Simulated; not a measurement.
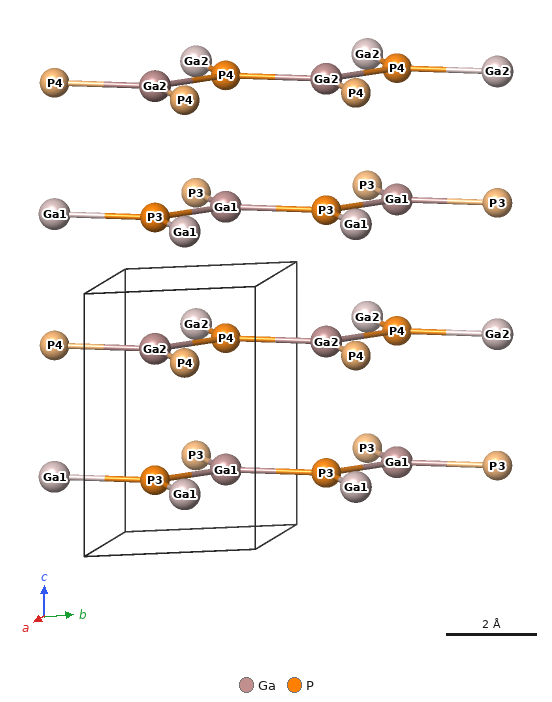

The structure (ball-and-stick view of the cell of the calculation, repeated 1 × 2 × 2, seen slightly off an axis; neighbours outside the cell are drawn fainter; atoms are numbered from 1 in the order of the input).

**What a change does: single-point calculation on GaP**

System: GaP (P6₃/mmc, 4 atoms in the cell).
Method of the first run: DFT, PBE, plane waves, PAW, no spin polarisation.

The structure was built on a prototype by a generator. The geometry comes from this level: r2SCAN. Text and figures count atoms from 1; the logs count them from 0 in places.

### Input, the first run
```yaml
crystal:
  lattice:
    - [3.9933436476, 0.0, 0.0]
    - [-1.9966718238, 3.4583370449, 0.0]
    - [0.0, 0.0, 5.9289527048]
  atoms:
    - { symbol: Ga, position: [0.3333333333, 0.6666666667, 0.25] }
    - { symbol: Ga, position: [0.6666666667, 0.3333333333, 0.75] }
    - { symbol: P, position: [0.6666666667, 0.3333333333, 0.25] }
    - { symbol: P, position: [0.3333333333, 0.6666666667, 0.75] }
kpoints:
  mp_grid: { grid: [6, 6, 4] }
hamiltonian:
  xc: pbe
scf:
  occupations: { method: fermi_dirac, width: 0.02 }
  n_extra_bands: 5
output:
  forces: true
  stress: true
  eigenvalues: true
```

Launched with:
```bash
dft run input.yaml --threads 4 --pin off --max-ram 3686MiB --backend cpu --events-out ev --progress --plain --runs-dir out
```

Hardware: 4 threads of Arm Neoverse N1, 16 GiB of memory available, shared host.

### Output, shortened to warnings, some set-up lines, iterations and results (the first run)
```
Basis set: ecut = 420 eV, 1591 PW (Γ), exchange–correlation on 54×54×80 points (8 copies of the dense FFT grid, shifted against one another)
Symmetry: 24 space group operations
k-points: 21 of 144
Initial density: superposition of atomic densities (neutral atoms: chi_scale 0, normalization atom), corrected by the library's trained network
[...]
SCF iter   1: F=—  HF=-9077.649335 eV  |F-HF|=—  |Δ(HF+E_count)|=         —  Δρ=1.68e-3  dr2=1.09e-3  ethr=1.77e-3  ⟨swp⟩=7.2  Hψ=2555  notcnv=0
SCF iter   2: F=—  HF=-9077.646897 eV  |F-HF|=—  |Δ(HF+E_count)|=   2.44e-3  Δρ=8.41e-4  dr2=4.16e-4  ethr=3.03e-6  ⟨swp⟩=2.9  Hψ=1157  notcnv=0  defer=12
SCF iter   3: F=—  HF=-9077.646939 eV  |F-HF|=—  |Δ(HF+E_count)|=   4.14e-5  Δρ=4.93e-4  dr2=1.58e-4  ethr=1.16e-6  ⟨swp⟩=2.0  Hψ=720  notcnv=0  defer=12
SCF iter   4: F=—  HF=-9077.647252 eV  |F-HF|=—  |Δ(HF+E_count)|=   3.14e-4  Δρ=1.76e-4  dr2=2.48e-5  ethr=4.40e-7  ⟨swp⟩=2.0  Hψ=850  notcnv=0  defer=12
SCF iter   5: F=—  HF=-9077.647282 eV  |F-HF|=—  |Δ(HF+E_count)|=   3.00e-5  Δρ=8.53e-5  dr2=4.08e-6  ethr=6.90e-8  ⟨swp⟩=2.2  Hψ=811  notcnv=0  defer=12
SCF iter   6: F=—  HF=-9077.647286 eV  |F-HF|=—  |Δ(HF+E_count)|=   3.91e-6  Δρ=1.65e-5  dr2=1.42e-7  ethr=1.13e-8  ⟨swp⟩=2.0  Hψ=849  notcnv=0  defer=12
SCF iter   7: F=-9077.647286 eV  HF=-9077.647286 eV  |F-HF|=1.38e-10  |Δ(HF+E_count)|=   9.62e-8  Δρ=1.37e-6  dr2=1.55e-9  ethr=2.78e-10  ⟨swp⟩=8.2  Hψ=2347  notcnv=0
SCF 1 converged in 7 iterations: F = -9077.647286 eV  dr2 = 1.55e-9
SCF converged after 7 iterations
Free energy (F): -9077.647286 eV
Harris-Foulkes:  -9077.647286 eV  (|F-HF|=1.38e-10)
Internal energy: -9077.646857 eV  (E = F + TS)
E sigma→0 (E₀):  -9077.647071 eV
Entropy (-TS):   -0.000430 eV (-0.107 meV/atom)
Fermi energy:    7.479377 eV
--- Per-component energies (eV) ---
  E_band       = -124.372337
  E_kinetic    = 371.382523
  E_local      = -4411.951724  (includes V_loc(G=0)·N_el)
  E_nonlocal   = 918.252896
  E_hartree    = 2036.771429
  E_xc         = -260.581737
  E_vxc        = -236.726042  (∫ρ·V_xc dr)
  E_paw        = -5117.226299  (= ΣΔE_a)
  E_vpaw       = -838.870310  (= ΣTr[D̂ρ^β])
  E_aug_tail   = -0.000244  (compensation charges beyond the density's cutoff)
  E_ewald      = -2614.293701
  E_smearing   = -0.000430  (= −TS)
  E_closure    = -0.000000  (closes the sum)
  Σ components = -9077.647286   (vs F -9077.647286, Δ=0.00e0)
--- Forces (eV/Å), atoms counted from 1 ---
  atom   1  Ga     0.00000000     0.00000000     0.00000000
  atom   2  Ga     0.00000000     0.00000000     0.00000000
  atom   3  P      0.00000000     0.00000000     0.00000000
  atom   4  P     -0.00000000     0.00000000     0.00000000
  max |Σ_I F_I| component: 7.40e-17 eV/Å
--- Stress (GPa, compression-positive) ---
        3.165721      -0.000000       0.000000
        0.000000       3.165721       0.000000
        0.000000       0.000000       0.527876
  P = ⅓ Tr σ = 2.2864 GPa (22.864 kbar)
```

The input of the second run differs as follows (lines with − go, lines with + come):
```diff
-  mp_grid: { grid: [6, 6, 4] }
+  mp_grid: { grid: [5, 5, 5] }
```

How does the second run compare with the first run?

The free energy of the second run is 5.4 meV per atom higher, which measures how much it depends on this numerical setting. The pressure goes from 2.29 to 2.58 GPa. The SCF takes 6 iterations against 7. The irreducible k-points go from 21 to 15.

### Output, shortened to warnings, some set-up lines, iterations and results (the second run)
```
Basis set: ecut = 420 eV, 1591 PW (Γ), exchange–correlation on 54×54×80 points (8 copies of the dense FFT grid, shifted against one another)
Symmetry: 24 space group operations
k-points: 15 of 125
Initial density: superposition of atomic densities (neutral atoms: chi_scale 0, normalization atom), corrected by the library's trained network
[...]
SCF iter   1: F=—  HF=-9077.627678 eV  |F-HF|=—  |Δ(HF+E_count)|=         —  Δρ=1.55e-3  dr2=1.25e-3  ethr=1.77e-3  ⟨swp⟩=7.4  Hψ=1813  notcnv=0
SCF iter   2: F=—  HF=-9077.626568 eV  |F-HF|=—  |Δ(HF+E_count)|=   1.11e-3  Δρ=1.87e-3  dr2=1.51e-3  ethr=3.48e-6  ⟨swp⟩=3.0  Hψ=880  notcnv=0  defer=10
SCF iter   3: F=—  HF=-9077.625487 eV  |F-HF|=—  |Δ(HF+E_count)|=   1.08e-3  Δρ=1.92e-4  dr2=3.52e-5  ethr=3.48e-6  ⟨swp⟩=2.0  Hψ=669  notcnv=0  defer=10
SCF iter   4: F=—  HF=-9077.625511 eV  |F-HF|=—  |Δ(HF+E_count)|=   2.36e-5  Δρ=6.22e-5  dr2=5.38e-6  ethr=9.77e-8  ⟨swp⟩=2.0  Hψ=608  notcnv=0  defer=10
SCF iter   5: F=—  HF=-9077.625519 eV  |F-HF|=—  |Δ(HF+E_count)|=   7.86e-6  Δρ=2.75e-5  dr2=6.97e-7  ethr=1.49e-8  ⟨swp⟩=3.1  Hψ=658  notcnv=0  defer=10
SCF iter   6: F=-9077.625519 eV  HF=-9077.625519 eV  |F-HF|=7.91e-9  |Δ(HF+E_count)|=   5.65e-7  Δρ=4.84e-6  dr2=3.64e-8  ethr=2.78e-10  ⟨swp⟩=6.8  Hψ=1836  notcnv=0
SCF 1 converged in 6 iterations: F = -9077.625519 eV  dr2 = 3.64e-8
SCF converged after 6 iterations
Free energy (F): -9077.625519 eV
Harris-Foulkes:  -9077.625519 eV  (|F-HF|=7.91e-9)
Internal energy: -9077.622655 eV  (E = F + TS)
E sigma→0 (E₀):  -9077.624087 eV
Entropy (-TS):   -0.002864 eV (-0.716 meV/atom)
Fermi energy:    7.487524 eV
--- Per-component energies (eV) ---
  E_band       = -123.947568
  E_kinetic    = 371.478140
  E_local      = -4412.301221  (includes V_loc(G=0)·N_el)
  E_nonlocal   = 918.148690
  E_hartree    = 2037.019353
  E_xc         = -260.662338
  E_vxc        = -236.817771  (∫ρ·V_xc dr)
  E_paw        = -5117.011335  (= ΣΔE_a)
  E_vpaw       = -838.490811  (= ΣTr[D̂ρ^β])
  E_aug_tail   = -0.000243  (compensation charges beyond the density's cutoff)
  E_ewald      = -2614.293701
  E_smearing   = -0.002864  (= −TS)
  E_closure    = 0.000000  (closes the sum)
  Σ components = -9077.625519   (vs F -9077.625519, Δ=0.00e0)
--- Forces (eV/Å), atoms counted from 1 ---
  atom   1  Ga     0.00000000     0.00000000     0.00000000
  atom   2  Ga     0.00000000     0.00000000     0.00000000
  atom   3  P      0.00000000     0.00000000     0.00000000
  atom   4  P      0.00000000     0.00000000     0.00000000
  max |Σ_I F_I| component: 3.70e-17 eV/Å
--- Stress (GPa, compression-positive) ---
        3.796327       0.000000       0.000000
       -0.000000       3.796327       0.000000
        0.000000       0.000000       0.149515
  P = ⅓ Tr σ = 2.5807 GPa (25.807 kbar)
```

### The two runs side by side

| quantity | the first run | the second run |
| --- | --- | --- |
| outcome | converged | converged |
| free energy per atom (eV) | −2269.4118 | −2269.4064 |
| energy per atom, smearing taken to zero (eV) | −2269.4118 | −2269.4060 |
| gap on the mesh (eV) | 0.00 | 0.00 |
| pressure (GPa) | 2.29 | 2.58 |
| largest force (eV/Å) | 0.000 | 0.000 |
| SCF iterations | 7 | 6 |
| irreducible k-points | 21 | 15 |
| plane waves at Γ | 1591 | 1591 |
| wall time (shared host) | 1.2 s | 1 s |
